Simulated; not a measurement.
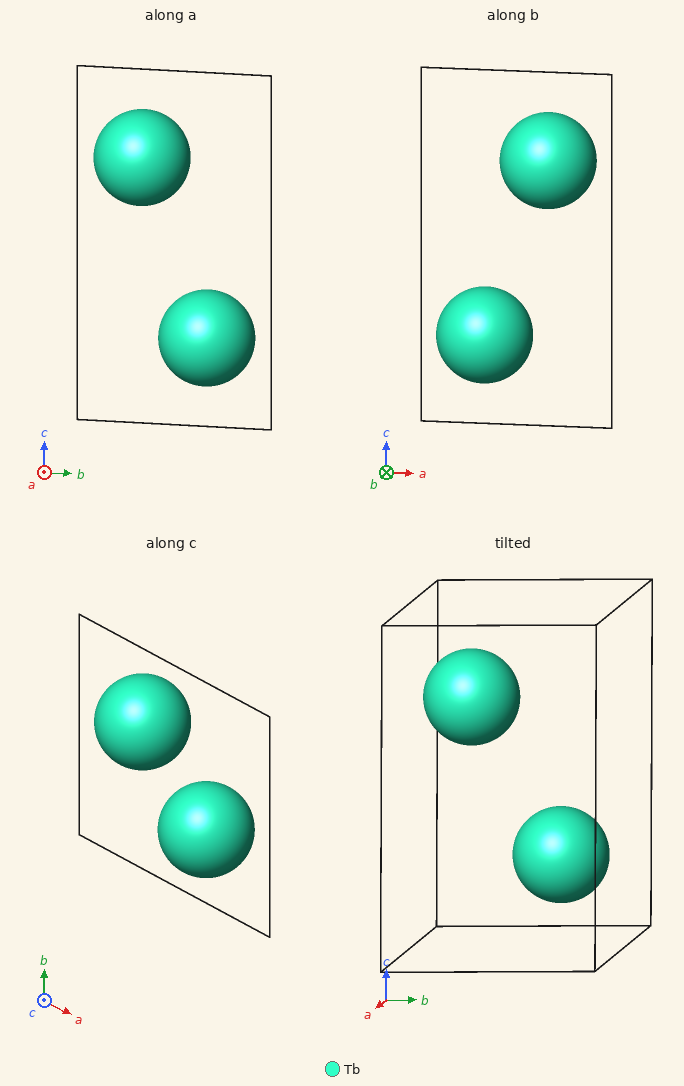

Spheres-only model, viewed along the a axis, along the b axis, along the c axis and slightly off an axis. Atoms at the boundary of the conventional unit cell (the box) are drawn once for each face, edge or corner they touch.

Lattice parameters: a = 3.5335 Å, b = 3.5969 Å, c = 5.7719 Å, α = 92.314°, β = 90.862°, γ = 118.255°.

Q: Express the structure as a CIF in P1 with every atom of the cell.

A:
```cif
data_structure
_symmetry_space_group_name_H-M 'P 1'
_symmetry_Int_Tables_number 1
_cell_length_a 3.5335
_cell_length_b 3.5969
_cell_length_c 5.7719
_cell_angle_alpha 92.314
_cell_angle_beta 90.862
_cell_angle_gamma 118.255
_cell_volume 64.52
loop_
_atom_site_label
_atom_site_type_symbol
_atom_site_fract_x
_atom_site_fract_y
_atom_site_fract_z
_atom_site_occupancy
Tb1 Tb 0.6667 0.3333 0.7500 1
Tb2 Tb 0.3333 0.6667 0.2500 1
```

The initial geometry was a structure type filled with this element by a generator (whether the element takes this form wasn't checked). The cell was then strained or its atoms displaced on purpose. A calculation with the program used it as input.

Cost: the run behind this (2 atoms in its input) took 28 min of wall time on one thread (processor not recorded). The program was a development build.
